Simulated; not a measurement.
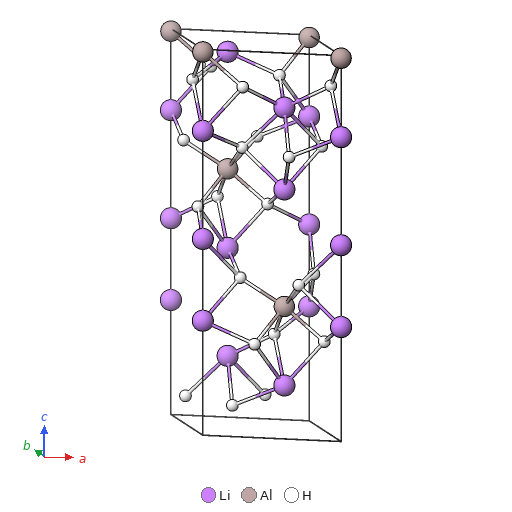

System: Li₃AlH₆, space group R3 (No. 146) (cell built by us, not taken from a database). The picture shows the conventional cell.

Structure:
```
Li Al H
1.0
     2.38949    1.37957    4.29294
    -2.38949    1.37957    4.29294
     0.00000   -2.75915    4.29294
Li Al H
3 1 6
Direct
  0.21134 0.21134 0.21134
  0.70332 0.70332 0.70332
  0.49135 0.49135 0.49135
  0.00667 0.00667 0.00667
  0.37580 0.80258 0.10239
  0.89724 0.64608 0.26307
  0.64608 0.26307 0.89724
  0.80258 0.10239 0.37580
  0.26307 0.89724 0.64608
  0.10239 0.37580 0.80258
```

Computed with an electronic-structure code: optical phonons of an insulator on the approach to the zone centre along x, y and z with the field of polar modes, imaginary frequencies are negative; plane waves with PAW datasets. Level: PBE, no spin polarisation.

wave cutoff 420 eV; k mesh 6×6×6; occupations fixed; pressure 0 GPa.

Describe the result: the polar optical modes, transverse and longitudinal, for each direction of approach to the zone centre.

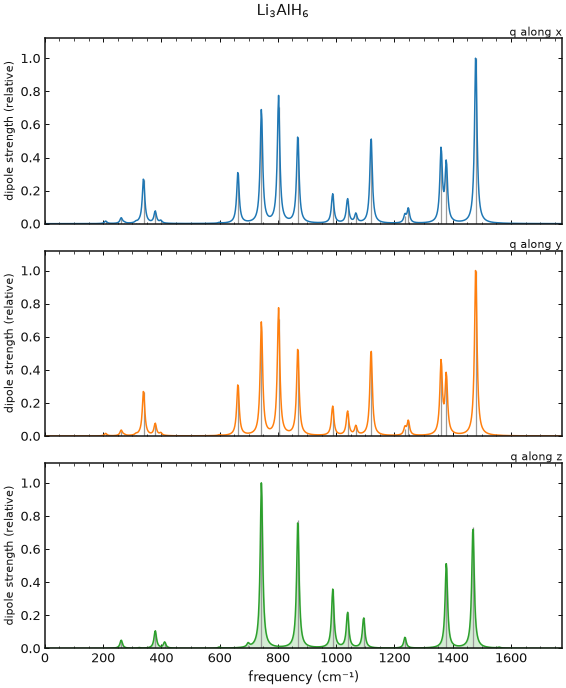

Lines are broadened by Lorentzians of 10 cm⁻¹ full width; each panel is scaled to its strongest line.

Time and hardware: the PBE phonon run behind this took 7.4 min of wall time on one thread of Arm Neoverse N1, with a peak memory of 0.9 GiB. The command was `dft run input.yaml --threads 1 --pin off --max-ram 2048MiB --backend cpu --events-out ev --progress --plain --runs-dir out`. The host was shared, and the program was a development build.
